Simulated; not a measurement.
## C(111) with CH2F on 25 % of the top atoms and H on the rest: bands and core levels

Wanted: the XPS lines and the band structure of C(111) with CH2F on 25 % of the top atoms and H on the rest.

Program: an electronic-structure code. Level of theory: DFT, PBE, plane-wave PAW, scalar-relativistic; PAW set soft_1. Results are calculated unless marked as measured.

## Step 1: Starting point

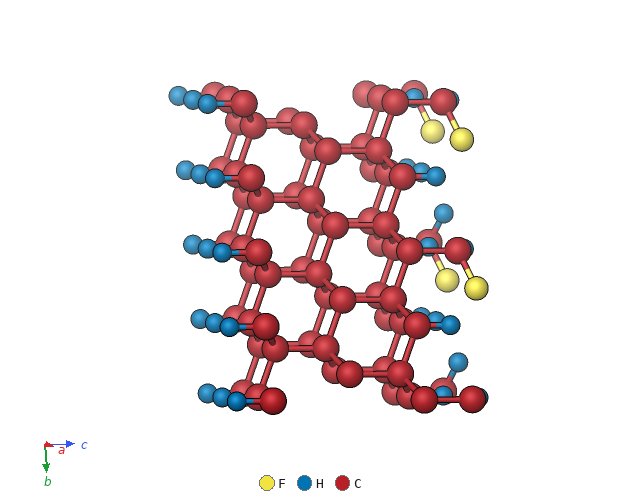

The starting structure, seen from the side, with the c axis across the page (fluorine yellow, hydrogen blue, carbon red). 1×2×1 cells are drawn. Some periodic images of atoms are drawn too.

The cell holds 35 atoms: 1 F, 9 H and 25 C. Its edges and angles: a = 5.044 Å, b = 5.044 Å, c = 21.668 Å, α = 90.0°, β = 90.0°, γ = 60.0°. It derives from C. How the cell was made: terminated face; group: CH2F; share of top atoms: 0.25; rest: H; oxygen in back bonds: 0; lower face: H. Regions: ad, 7 atoms (1 C, 1 F and 5 H); L1, 4 atoms (4 C); L2, 4 atoms (4 C); L3, 4 atoms (4 C); mid, 4 atoms (4 C); rest, 12 atoms (8 C and 4 H). Vacuum lies along c.

## Step 2: Relaxation

Levels and vacuum steps follow bond lengths, so the atoms are relaxed first. 12 atoms are held to stand for the bulk. A dipole correction cancels the field between unlike faces.

File input.yaml:

```yaml
crystal:
  lattice:
    - [5.044499777, 0.0, 0.0]
    - [2.5222498885, 4.3686649563, 0.0]
    - [0.0, 0.0, 21.6679089229]
  atoms:
    - { symbol: F, position: [5.7994e-05, 0.254204333, 0.676941599] }
    - { symbol: H, position: [0.794347229, 4.5744e-05, 0.672933829] }
    - { symbol: H, position: [0.205607609, 0.79434781, 0.672933829] }
    - { symbol: C, position: [0.0, 0.0, 0.655977878] }
    - { symbol: H, position: [0.5, 0.0, 0.635209838] }
    - { symbol: H, position: [0.0, 0.5, 0.635209838] }
    - { symbol: H, position: [0.5, 0.5, 0.635209838] }
    - { symbol: C, position: [0.0, 0.0, 0.588135614] }
    - { symbol: C, position: [0.5, 0.0, 0.588135614] }
    - { symbol: C, position: [0.0, 0.5, 0.588135614] }
    - { symbol: C, position: [0.5, 0.5, 0.588135614] }
    - { symbol: C, position: [0.833333333, 0.333333333, 0.564374572] }
    - { symbol: C, position: [0.333333333, 0.333333333, 0.564374572] }
    - { symbol: C, position: [0.833333333, 0.833333333, 0.564374572] }
    - { symbol: C, position: [0.333333333, 0.833333333, 0.564374572] }
    - { symbol: C, position: [0.833333333, 0.333333333, 0.493091445] }
    - { symbol: C, position: [0.333333333, 0.333333333, 0.493091445] }
    - { symbol: C, position: [0.833333333, 0.833333333, 0.493091445] }
    - { symbol: C, position: [0.333333333, 0.833333333, 0.493091445] }
    - { symbol: C, position: [0.166666667, 0.166666667, 0.469330402] }
    - { symbol: C, position: [0.666666667, 0.166666667, 0.469330402] }
    - { symbol: C, position: [0.166666667, 0.666666667, 0.469330402] }
    - { symbol: C, position: [0.666666667, 0.666666667, 0.469330402] }
    - { symbol: C, position: [0.166666667, 0.166666667, 0.398047275] }
    - { symbol: C, position: [0.666666667, 0.166666667, 0.398047275] }
    - { symbol: C, position: [0.166666667, 0.666666667, 0.398047275] }
    - { symbol: C, position: [0.666666667, 0.666666667, 0.398047275] }
    - { symbol: C, position: [0.0, 0.0, 0.374286233] }
    - { symbol: C, position: [0.5, 0.0, 0.374286233] }
    - { symbol: C, position: [0.0, 0.5, 0.374286233] }
    - { symbol: C, position: [0.5, 0.5, 0.374286233] }
    - { symbol: H, position: [0.0, 0.0, 0.323058401] }
    - { symbol: H, position: [0.5, 0.0, 0.323058401] }
    - { symbol: H, position: [0.0, 0.5, 0.323058401] }
    - { symbol: H, position: [0.5, 0.5, 0.323058401] }
kpoints:
  mp_grid: { grid: [6, 6, 1] }
scf:
  occupations: { method: fermi_dirac, width: 0.02 }
  n_extra_bands: 25
hamiltonian:
  xc: pbe
  pseudopotentials: { kind: paw, paw: { folder: soft_1 } }
output:
  forces: true
  write_potential: true
  volumetric_format: []
efield:
  axis: 3
  dipole_correction: true
relax:
  f_tol: 0.03
  max_steps: 70
  constraints: [{ sites: [23, 24, 25, 26, 27, 28, 29, 30, 31, 32, 33, 34] }]
```

Launch:

```bash
dft run input.yaml --threads 8 --pin off --max-ram 22528MiB --backend cpu --events-out ev --progress --plain --runs-dir out
```

Numbers of over 12 decimals in the logs are rounded to 6 here.

The log of the run:

```text
scf.n_extra_bands = 25 over 58 filled bands (N_el = 116.0): the run solves 83 bands
Engine: dft, x86_64-unknown-linux-gnu
Pseudopotentials: kind: paw
Pseudopotential: F, paw, valence charge 7, recommended cutoff 420 eV (normal), soft_1/F.paw
Pseudopotential: H, paw, valence charge 1, recommended cutoff 420 eV (normal), soft_1/H.paw
Pseudopotential: C, paw, valence charge 4, recommended cutoff 420 eV (normal), soft_1/C.paw
Functional definition: PBE
  parameter kappa = 0.804
  parameter beta = 0.066725
  exchange = pbe_x(kappa = kappa, mu = beta*pi^2/3)
  correlation = pbe_c(beta = beta)
Crystal: 35 atoms, lattice volume = 477.512 Å³
Basis set: ecut = 420 eV, 9415 PW (Γ), exchange–correlation on 72×72×300 points (8 copies of the dense FFT grid, shifted against one another)
Bands: 83, of which v1, the nominal top of the filled ones, is band 58 counted from 1 (57 counted from 0)
Symmetry: 1 space group operations
Space group: P1 (ITA 1), of the structure as read, at distance tolerance 7.8e-5 Å
k-points: 20 of 36 (time reversal used)
Non-local potential: F, projectors of the file, l = 0: 2, l = 1: 2, l = 2: 1
Non-local potential: H, projectors of the file, l = 0: 2, l = 1: 1
Non-local potential: C, projectors of the file, l = 0: 2, l = 1: 2, l = 2: 1
PAW form: soft (Blöchl's): semilocal exchange-correlation on the pseudo side does not see the compensation charge
PAW one-centre angular grid: F, 110 points (default); XC on 64 Gauss nodes
PAW one-centre angular grid: H, 110 points (default); XC on 64 Gauss nodes
PAW one-centre angular grid: C, 110 points (default); XC on 64 Gauss nodes
Initial density: superposition of atomic densities (neutral atoms: chi_scale 0, normalization atom)
Initial wavefunctions: pseudopotential atomic-orbital guess
Functional: x = pbe(κ = 0.804, μ = 0.219515), c = pbe(β = 0.066725)
SCF iter   1: F=—  HF=-7234.404312 eV  |F-HF|=—  |Δ(HF+E_count)|=         —  Δρ=9.31e-2  dr2=3.61e1  ethr=3.10e-3  p=-0.000 e·Å  D=-2.22e-8 V/Å  ΔV_dip=0.00 eV  dr2_dipole=6.96e-3  V_vac-E_F(+/−)=7.12/7.12 eV  ⟨swp⟩=9.2  Hψ=10539  notcnv=0  defer=183
efield: sawtooth ramp at fractional position 0.9500 (placed from the atoms, in the widest stretch of the axis that holds none; the zero of the levels goes with the place), width 0.1000; the density the first Hamiltonian is built on has a dipole p = -0.000 e·Å; the dipole correction subtracts the counter field D = -2.22e-8 V/Å, which shifts the + side's vacuum level by +0.00 eV against the − side's; the planar-averaged density in the ramp window peaks in size at 1.4e-6 e/Å³
preconditioner: auto → Resta (q_TF=auto, 2.155 Å⁻¹)  ε∞=2.2  [insulator: Δε(μ)=6.070 eV  Ē_g=16.767 eV  σ=0.020 eV  W_gap=1.00  n_scr=80 (ndim 8)  ℏωp=18.3 eV  f_vac=0.540  D(μ)=0.00/eV (n_scr^D=0)  ε∞_Penn≈2.2  vacuum switching on, ρ_ref=2.0e-2 e/Å³]
SCF iter   2: F=—  HF=-7223.665070 eV  |F-HF|=—  |Δ(HF+E_count)|=    1.07e1  Δρ=4.40e-2  dr2=6.68e0  ethr=3.10e-3  p=-0.071 e·Å  D=-2.70e-2 V/Å  ΔV_dip=0.58 eV  dr2_dipole=8.50e-3  V_vac-E_F(+/−)=4.13/3.54 eV  ⟨swp⟩=6.2  Hψ=3683  notcnv=0  defer=382
SCF iter   3: F=—  HF=-7221.700705 eV  |F-HF|=—  |Δ(HF+E_count)|=    1.96e0  Δρ=6.86e-3  dr2=1.86e-1  ethr=3.10e-3  p=0.037 e·Å  D=1.39e-2 V/Å  ΔV_dip=-0.30 eV  dr2_dipole=1.63e-2  V_vac-E_F(+/−)=2.33/2.63 eV  ⟨swp⟩=11.6  Hψ=5588  notcnv=0  defer=391
SCF iter   4: F=—  HF=-7221.699534 eV  |F-HF|=—  |Δ(HF+E_count)|=   1.17e-3  Δρ=2.24e-3  dr2=2.56e-2  ethr=1.60e-4  p=-0.053 e·Å  D=-2.01e-2 V/Å  ΔV_dip=0.43 eV  dr2_dipole=6.89e-3  V_vac-E_F(+/−)=2.55/2.11 eV  ⟨swp⟩=6.8  Hψ=3505  notcnv=0  defer=410
SCF iter   5: F=—  HF=-7221.701179 eV  |F-HF|=—  |Δ(HF+E_count)|=   1.65e-3  Δρ=7.92e-4  dr2=3.20e-3  ethr=2.20e-5  p=-0.004 e·Å  D=-1.68e-3 V/Å  ΔV_dip=0.04 eV  dr2_dipole=7.49e-4  V_vac-E_F(+/−)=2.31/2.28 eV  ⟨swp⟩=6.8  Hψ=3120  notcnv=0  defer=406
SCF iter   6: F=—  HF=-7221.701845 eV  |F-HF|=—  |Δ(HF+E_count)|=   6.66e-4  Δρ=2.71e-4  dr2=2.08e-4  ethr=2.76e-6  p=-0.016 e·Å  D=-6.13e-3 V/Å  ΔV_dip=0.13 eV  dr2_dipole=2.81e-6  V_vac-E_F(+/−)=2.38/2.24 eV  ⟨swp⟩=4.8  Hψ=3148  notcnv=0  defer=387
SCF iter   7: F=—  HF=-7221.702076 eV  |F-HF|=—  |Δ(HF+E_count)|=   2.32e-4  Δρ=7.13e-5  dr2=1.77e-5  ethr=1.80e-7  p=-0.015 e·Å  D=-5.78e-3 V/Å  ΔV_dip=0.13 eV  dr2_dipole=4.62e-8  V_vac-E_F(+/−)=2.37/2.25 eV  ⟨swp⟩=2.6  Hψ=2719  notcnv=0  defer=383
SCF iter   8: F=-7221.702095 eV  HF=-7221.702096 eV  |F-HF|=1.20e-6  |Δ(HF+E_count)|=   1.99e-5  Δρ=2.20e-5  dr2=2.93e-6  ethr=1.52e-8  p=-0.015 e·Å  D=-5.81e-3 V/Å  ΔV_dip=0.13 eV  dr2_dipole=2.97e-8  V_vac-E_F(+/−)=2.37/2.24 eV  ⟨swp⟩=12.0  Hψ=15523  notcnv=0
SCF 1 converged in 8 iterations: F = -7221.702095 eV  dr2 = 2.93e-6
  greatest PAW one-centre occupation: 0.933 electrons in one spin orbital (limit 2), on the F atom at site 0 (counted from 0), in its partial waves of l = 0
relax step   1: F+E_penalty+E_count = -7221.70209518 eV  Δ(F+E_penalty+E_count) = +0.000e0 eV  max|allowed force component| = 4.310e0 eV/Å  Δτ_max = 0.0000 Å  (8 SCF iters, dr2 threshold 2.25e-5 eV, accepted)
Initial density: handed on by an earlier stage of this run
Initial wavefunctions: those handed on with the density
iter 1 solved again at ethr=2.27e-4 eV; its pass at ethr=3.10e-3 eV (dr2=2.63e-1 eV) is discarded
SCF iter   1: F=—  HF=-7222.695123 eV  |F-HF|=—  |Δ(HF+E_count)|=         —  Δρ=1.22e-2  dr2=2.56e-1  ethr=2.27e-4  p=-0.015 e·Å  D=-5.81e-3 V/Å  ΔV_dip=0.13 eV  dr2_dipole=8.58e-4  V_vac-E_F(+/−)=2.40/2.28 eV  ⟨swp⟩=3.4  Hψ=7304  notcnv=0  defer=386
efield: sawtooth ramp at fractional position 0.9500 (handed on by an earlier solve), width 0.1000; the density the first Hamiltonian is built on has a dipole p = -0.015 e·Å; the dipole correction subtracts the counter field D = -5.81e-3 V/Å, which shifts the + side's vacuum level by +0.13 eV against the − side's; the planar-averaged density in the ramp window peaks in size at 4.1e-6 e/Å³
preconditioner: auto → Resta (q_TF=auto, 2.155 Å⁻¹)  ε∞=2.4  [insulator: Δε(μ)=2.844 eV  Ē_g=15.697 eV  σ=0.020 eV  W_gap=1.00  n_scr=80 (ndim 8)  ℏωp=18.3 eV  f_vac=0.561  D(μ)=0.00/eV (n_scr^D=0)  ε∞_Penn≈2.4  vacuum switching on, ρ_ref=1.8e-2 e/Å³]
SCF iter   2: F=—  HF=-7222.660811 eV  |F-HF|=—  |Δ(HF+E_count)|=   3.43e-2  Δρ=5.91e-3  dr2=4.12e-2  ethr=2.20e-4  p=-0.034 e·Å  D=-1.30e-2 V/Å  ΔV_dip=0.28 eV  dr2_dipole=8.35e-4  V_vac-E_F(+/−)=2.54/2.26 eV  ⟨swp⟩=5.0  Hψ=2456  notcnv=0  defer=382
[...]
preconditioner: auto → Resta (q_TF=auto, 2.155 Å⁻¹)  ε∞=2.4  [insulator: Δε(μ)=2.910 eV  Ē_g=15.445 eV  σ=0.020 eV  W_gap=1.00  n_scr=80 (ndim 8)  ℏωp=18.3 eV  f_vac=0.557  D(μ)=0.00/eV (n_scr^D=0)  ε∞_Penn≈2.4  vacuum switching on, ρ_ref=1.7e-2 e/Å³]
SCF iter   2: F=-7222.922138 eV  HF=-7222.922138 eV  |F-HF|=1.42e-8  |Δ(HF+E_count)|=   1.55e-5  Δρ=5.22e-6  dr2=6.96e-8  ethr=8.62e-11  p=-0.105 e·Å  D=-3.98e-2 V/Å  ΔV_dip=0.86 eV  dr2_dipole=6.54e-11  V_vac-E_F(+/−)=3.11/2.25 eV  ⟨swp⟩=8.1  Hψ=12112  notcnv=0
SCF 7 converged in 2 iterations: F = -7222.922138 eV  dr2 = 6.96e-8
relax step   7: F+E_penalty+E_count = -7222.92213825 eV  Δ(F+E_penalty+E_count) = -1.514e-7 eV  max|allowed force component| = 1.453e-2 eV/Å  Δτ_max = 0.0000 Å  (2 SCF iters, accepted)
NSCF: frozen V_eff on 20 k-points
the search or the solves at the SCF's close seem to have found levels that the self-consistency loop had missed (the run counts 1). By its estimate they hold under 1e-12 electrons; where the run keeps them, the occupations were computed again with them
WARN: The output density's exchange-correlation potential varies sharply where the density is thin. Do not read a vacuum level from v_tot or v_xc, or from such a field of the output density. On a cell that repeats whose density bears no net charge and no dipole along the vacuum's axis use v_es (v_loc + v_h of the components); under efield.dipole_correction with no amplitude use v_es + v_field, which holds any externa [...]
SCF converged after 2 iterations
Free energy (F): -7222.922138 eV
Harris-Foulkes:  -7222.922138 eV  (|F-HF|=1.42e-8)
Internal energy: -7222.922138 eV  (E = F + TS)
E sigma→0 (E₀):  -7222.922138 eV
Fermi energy:    2.903149 eV
Dipole field:    D = -0.039758 V/Å  (p = -0.104916 e·Å, saw-weighted, corrected)
Work function:   Φ+ = 3.1145 eV   Φ− = 2.2530 eV
Levels:          The Fermi level and band energies are counted from a zero that moves with the ramp; work functions are not
--- Per-component energies (eV) ---
  E_band       = -822.649601
  E_kinetic    = 2563.526322
  E_local      = -83921.954152  (includes V_loc(G=0)·N_el)
  E_nonlocal   = 666.735188
  E_hartree    = 40906.870957
  E_xc         = -1348.260041
  E_vxc        = -1672.565665  (∫ρ·V_xc dr)
  E_paw        = -2709.800669  (= ΣΔE_a)
  E_vpaw       = -272.377524  (= ΣTr[D̂ρ^β])
  E_aug_tail   = -0.008584  (compensation charges beyond the density's cutoff)
  E_efield     = 0.002086  (sawtooth field / dipole correction)
  E_vefield    = 0.256435  (∫n·V_field dr)
  E_ewald      = 36619.966755
  E_smearing   = -0.000000  (= −TS)
  E_closure    = -0.000000  (closes the sum)
  Σ components = -7222.922138   (vs F -7222.922138, Δ=0.00e0)
--- Forces (eV/Å), atoms counted from 1 ---
  atom   1  F     -0.00328258    -0.00577553    -0.00920114
  atom   2  H      0.00338395    -0.00296312    -0.00220854
  atom   3  H      0.00113408    -0.00492472    -0.00200798
  atom   4  C      0.01452911     0.00923923     0.00869855
  atom   5  H     -0.00461851    -0.00227599    -0.00164630
  atom   6  H     -0.00008820    -0.00156689    -0.00156035
  atom   7  H     -0.00356412     0.00268728     0.00383906
  atom   8  C      0.00054544     0.00036023     0.01107764
  atom   9  C     -0.00996659    -0.00036139    -0.00502902
  atom  10  C      0.00384498    -0.00068290     0.00283451
  atom  11  C     -0.00510595     0.00500733    -0.00205818
  atom  12  C     -0.00094832    -0.00664362    -0.00328145
  atom  13  C     -0.00164208     0.00227387    -0.00030259
  atom  14  C      0.00950910    -0.00227155    -0.00723494
  atom  15  C     -0.00724393     0.00170797     0.00061940
  atom  16  C      0.00055137     0.00798278     0.00341343
  atom  17  C      0.00181708    -0.00125847     0.00262518
  atom  18  C     -0.00345630     0.00246676     0.00606992
  atom  19  C      0.00640843     0.00156593     0.00382807
  atom  20  C     -0.00269489    -0.00168757    -0.00404591
  atom  21  C     -0.00000456    -0.00206251    -0.00798137
  atom  22  C     -0.00134229    -0.00081081    -0.00455737
  atom  23  C      0.00018935    -0.00070651    -0.01080261
  atom  24  C     -0.03125367    -0.02994214    -0.91884933
  atom  25  C      0.04680651    -0.00127541    -0.94008453
  atom  26  C     -0.01500781     0.04496815    -0.93188029
  atom  27  C      0.00132377    -0.01202267    -0.75055015
  atom  28  C     -0.00004567     0.00041775     0.73760442
  atom  29  C     -0.00029911     0.00015328     0.80023477
  atom  30  C      0.00035009    -0.00019508     0.79499810
  atom  31  C      0.00025870    -0.00119491     0.79221793
  atom  32  H      0.00038009     0.00016098     0.10595440
  atom  33  H      0.00121845    -0.00356982     0.11006404
  atom  34  H     -0.00279714    -0.00007292     0.10957342
  atom  35  H      0.00133065     0.00331103     0.10969523
  max |Σ_I F_I| component: 2.19e-4 eV/Å
--- Band table (eV; the first three rows and the last of 20) ---
  k-point 0: bands = [... 54 lower, 0.3778, 0.3899, 1.4365, 1.4425, 4.3527, 4.8197, 5.8367, 6.5267, ... 21 higher]
  k-point 1: bands = [... 54 lower, 0.0780, 0.1695, 0.7246, 1.1827, 4.5171, 4.9700, 6.0244, 6.6244, ... 21 higher]
  k-point 2: bands = [... 54 lower, -0.8916, -0.6569, -0.0071, 0.5278, 4.9994, 5.3826, 6.4795, 6.5749, ... 21 higher]
  k-point 19: bands = [... 54 lower, -0.5080, -0.4583, -0.2479, -0.2355, 5.5988, 5.7512, 5.8092, 6.2111, ... 21 higher]
--- Relaxed structure (7 steps of the walk, 7 accepted, 0 SCFs on fresh bases) ---
  F+E_penalty+E_count = -7222.92213825 eV   max|allowed force component| = 1.453e-2 eV/Å
  atoms:
    - { symbol: F, position: [0.00128403, 0.214728, 0.697341] }
    - { symbol: H, position: [0.794735, -0.025237, 0.679030] }
    - { symbol: H, position: [0.197619, 0.768262, 0.679270] }
    - { symbol: C, position: [-0.00179774, -0.022303, 0.662729] }
    - { symbol: H, position: [0.488598, 0.0040644, 0.637450] }
    - { symbol: H, position: [0.00231695, 0.501520, 0.637115] }
    - { symbol: H, position: [0.507443, 0.491809, 0.637552] }
    - { symbol: C, position: [0.000495925, 0.000388231, 0.590443] }
    - { symbol: C, position: [0.497767, 0.000727968, 0.586710] }
    - { symbol: C, position: [0.000285095, 0.501975, 0.586711] }
    - { symbol: C, position: [0.501687, 0.498278, 0.586817] }
    - { symbol: C, position: [0.834575, 0.332884, 0.565192] }
    - { symbol: C, position: [0.333163, 0.333701, 0.563983] }
    - { symbol: C, position: [0.832343, 0.834793, 0.564906] }
    - { symbol: C, position: [0.332974, 0.832722, 0.564980] }
    - { symbol: C, position: [0.834525, 0.331645, 0.493355] }
    - { symbol: C, position: [0.333403, 0.333427, 0.492807] }
    - { symbol: C, position: [0.833421, 0.834774, 0.493258] }
    - { symbol: C, position: [0.332012, 0.833492, 0.493281] }
    - { symbol: C, position: [0.166816, 0.166363, 0.469332] }
    - { symbol: C, position: [0.666822, 0.166821, 0.469276] }
    - { symbol: C, position: [0.166358, 0.666920, 0.469301] }
    - { symbol: C, position: [0.666712, 0.666553, 0.469783] }
    - { symbol: C, position: [0.166667, 0.166666667, 0.398047] }
    - { symbol: C, position: [0.666667, 0.166666667, 0.398047] }
    - { symbol: C, position: [0.166667, 0.666666667, 0.398047] }
    - { symbol: C, position: [0.666667, 0.666666667, 0.398047] }
    - { symbol: C, position: [0.0, 0.0, 0.374286] }
    - { symbol: C, position: [0.5, 0.0, 0.374286] }
    - { symbol: C, position: [0.0, 0.5, 0.374286] }
    - { symbol: C, position: [0.5, 0.5, 0.374286] }
    - { symbol: H, position: [0.0, 0.0, 0.323058] }
    - { symbol: H, position: [0.5, 0.0, 0.323058] }
    - { symbol: H, position: [0.0, 0.5, 0.323058] }
    - { symbol: H, position: [0.5, 0.5, 0.323058] }
```

Wall time 54 s (8 threads of AMD EPYC 7B13 (Zen 3), shared host); peak memory 2 GiB.

The steps of the relaxation:

| step | energy less that of the first step (eV) | largest force component (eV/Å) |
| --- | --- | --- |
| 1 | 0.0000 | 4.3102 |
| 2 | -0.9601 | 1.5990 |
| 3 | -1.1997 | 0.2835 |
| 4 | -1.2190 | 0.1581 |
| 5 | -1.2199 | 0.0774 |
| 6 | -1.2200 | 0.0148 |
| 7 | -1.2200 | 0.0145 |

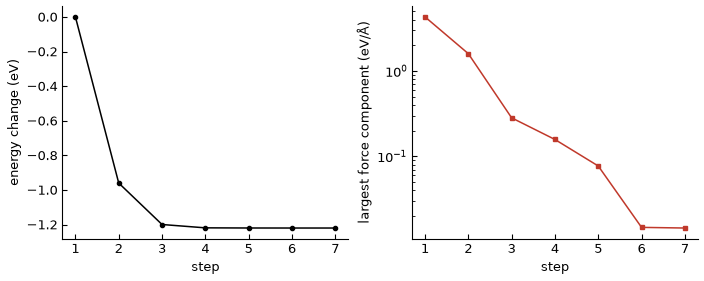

Energy and largest force along the relaxation.

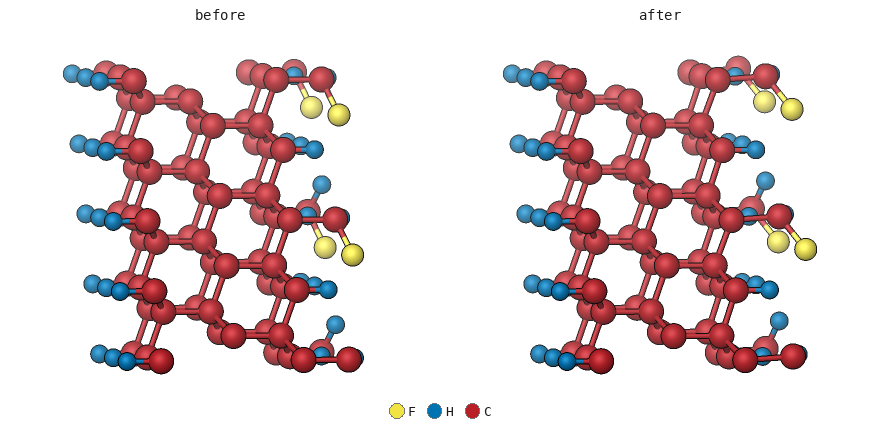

The structure before and after the relaxation, drawn at the same scale.

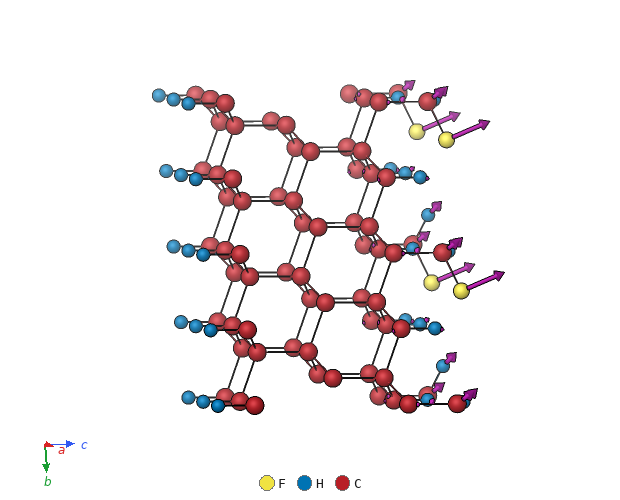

Displacements in the relaxation, exaggerated; the longest in the cell stands for 0.48 Å. 1×2×1 cells are drawn. Some periodic images of atoms are drawn too.

The atoms that moved most (Å):

| atom | dx | dy | dz | length |
| --- | --- | --- | --- | --- |
| F1 | -0.093 | -0.172 | 0.442 | 0.484 |
| H3 | -0.106 | -0.114 | 0.137 | 0.208 |
| C4 | -0.065 | -0.097 | 0.146 | 0.188 |
| H2 | -0.062 | -0.110 | 0.132 | 0.183 |
| H5 | -0.047 | 0.018 | 0.049 | 0.070 |
| H7 | 0.017 | -0.036 | 0.051 | 0.064 |
| C8 | 0.003 | 0.002 | 0.050 | 0.050 |
| H6 | 0.016 | 0.007 | 0.041 | 0.045 |

This step gave:

```yaml
free_energy: -7222.9221 eV
fermi_energy: 2.903 eV
symmetry_operations: 1
gap_on_the_k_mesh: 2.910 eV
ionisation_potential_upper_face: 4.575 eV
upper_vacuum_level_less_the_lowest_empty_level_kohn_sham_affinity: 1.665 eV
ionisation_potential_lower_face: 3.714 eV
```

The relaxation ends 35 meV an atom lower, with a largest force component of 0.015 eV/Å on the free atoms.

(Part 1 of 3 ends here.)

[Logs are printed without paths, hosts, clocks, repeated set-up lines and the standing remarks that a program may print on its own settings, such as how far it seeks lower states.]

[Hosts, paths, dates, database ids (printed as entryN), source tags and the programs' standing remarks are cut or masked in the printed files.]

[Maps of the electrostatic potential energy from the program leave out the sawtooth potential of an applied field or a dipole correction, so their vacuum need not be flat; work functions include it.]
